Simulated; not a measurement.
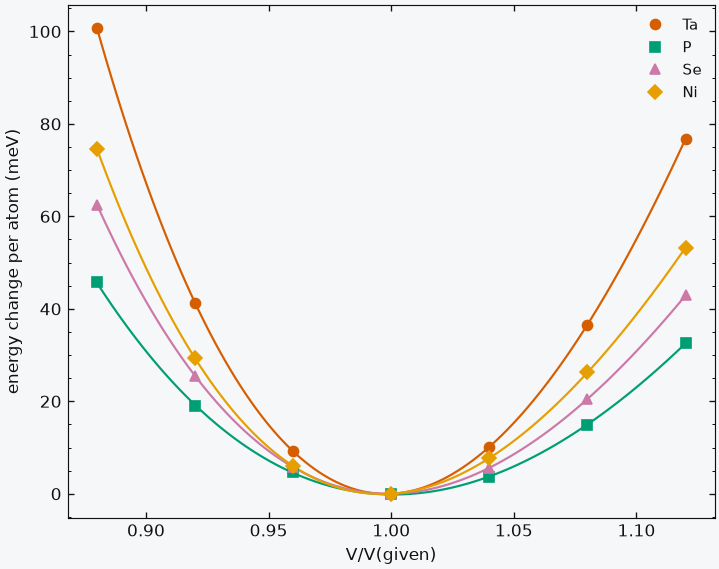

How it was computed, with an electronic-structure code: plane-wave DFT, scalar-relativistic PAW made under PBE with cores redone for the functional, no dispersion; the given relaxed cell is scaled uniformly, energy at zero smearing counts from the unscaled cell, pressure at the given Fermi-Dirac smearing is positive in compression. Level: RPBE, no spin polarisation.

- wave cutoff: 420 eV
- smearing width: 0.1 eV

**Figure.** Energy change per atom against V/V(given), with one curve for each element, for Ni, P, Se and Ta (all in space group Fd-3m (No. 227)).

Settings that differ: Ta: k mesh 10×10×10; P: k mesh 11×11×11; Se: k mesh 10×10×10; Ni: k mesh 12×12×12; V(given) differs: Ta 29.25 Å³/atom, P 21.27 Å³/atom, Se 32.98 Å³/atom, Ni 17.18 Å³/atom.

The fitted equilibrium volumes, smallest first, are Ni 17.11, P 21.28, Ta 29.18, Se 32.94 Å³/atom. The fitted bulk moduli, smallest first, are Se 34.6, P 40.2, Ta 66.5, Ni 81.0 GPa.

Caveats: held non-magnetic: a magnetic state may lie lower (Ni).

One of the inputs:
```
crystal:
  lattice:
    - [0.0, 3.0730788139, 3.0730788139]
    - [3.0730788139, 0.0, 3.0730788139]
    - [3.0730788139, 3.0730788139, 0.0]
  atoms:
    - { symbol: Se, position: [0.125, 0.125, 0.125] }
    - { symbol: Se, position: [0.875, 0.875, 0.875] }
hamiltonian:
  xc: rpbe
  pseudopotentials:
    kind: paw
    paw:
      Se: "pseudopotentials/Se.paw"
basis:
  ecutwfc: 420
  fft_grid_basis: typed
kpoints:
  mp_grid: { grid: [10, 10, 10], shift: [0, 0, 0] }
magnetization:
  spin_polarized: false
scf:
  occupations: { method: fermi_dirac, width: 0.1 }
  lower_state_search: "off"
output:
  stress: true
  write_density: true
  write_potential: true
  elf: true
  volumetric_format: npy
```

Timing: 28 timed runs behind this (RPBE equation of state; inputs of 2 atoms) took 0.44 to 3.6 s of wall time each (median 1.6 s), on 2 threads of various Arm Neoverse processors (where recorded). Some hosts were shared with other jobs. The program was a development build.
